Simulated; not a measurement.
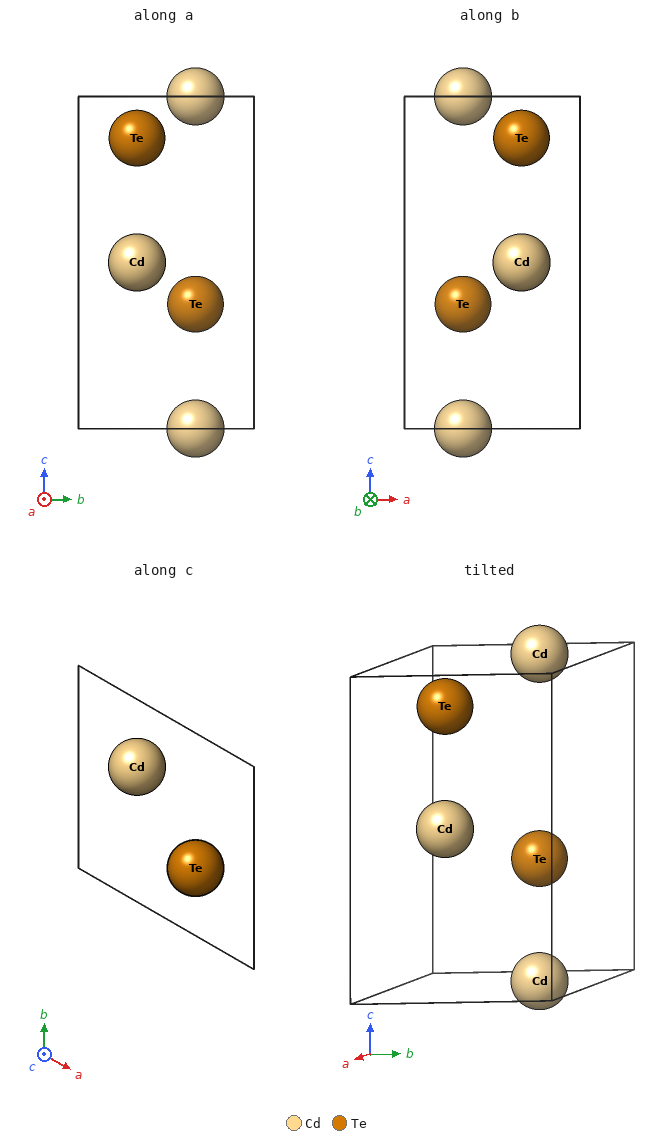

The figure gives a spheres-only picture of the atoms, viewed along the a axis, along the b axis, along the c axis and slightly off an axis. Atoms at the boundary of the conventional unit cell (the box) are drawn once for each face, edge or corner they touch.

Lattice parameters: a = 4.6341 Å, b = 4.6341 Å, c = 7.5963 Å, α = 90.000°, β = 90.000°, γ = 120.000°.

Give the atomic positions as a CIF with its space group and independent sites.

Answer.
```cif
data_structure
_symmetry_space_group_name_H-M 'P 63 m c'
_symmetry_Int_Tables_number 186
_cell_length_a 4.6341
_cell_length_b 4.6341
_cell_length_c 7.5963
_cell_angle_alpha 90.000
_cell_angle_beta 90.000
_cell_angle_gamma 120.000
_cell_volume 141.28
loop_
_atom_site_label
_atom_site_type_symbol
_atom_site_symmetry_multiplicity
_atom_site_Wyckoff_symbol
_atom_site_fract_x
_atom_site_fract_y
_atom_site_fract_z
_atom_site_occupancy
Cd1 Cd 2 b 0.3333 0.6667 0.0003 1
Te1 Te 2 b 0.3333 0.6667 0.3747 1
```

The cell started as a structure type filled with these elements by a generator (whether the compound takes this form wasn't checked). Earlier steps of the study may have refined or changed the cell and positions. It was run through an electronic-structure code as a DFT input.

Run time: a run of the PBE single point behind this (4 atoms in its input) took 5 s (wall time) on 4 threads of Arm Neoverse N1, with a peak memory of 0.48 GiB. The command was `dft run input.yaml --threads 4 --pin off --max-ram 3686MiB --backend cpu --events-out ev --progress --plain --runs-dir out`. The host was shared with other jobs. The program was a development build.
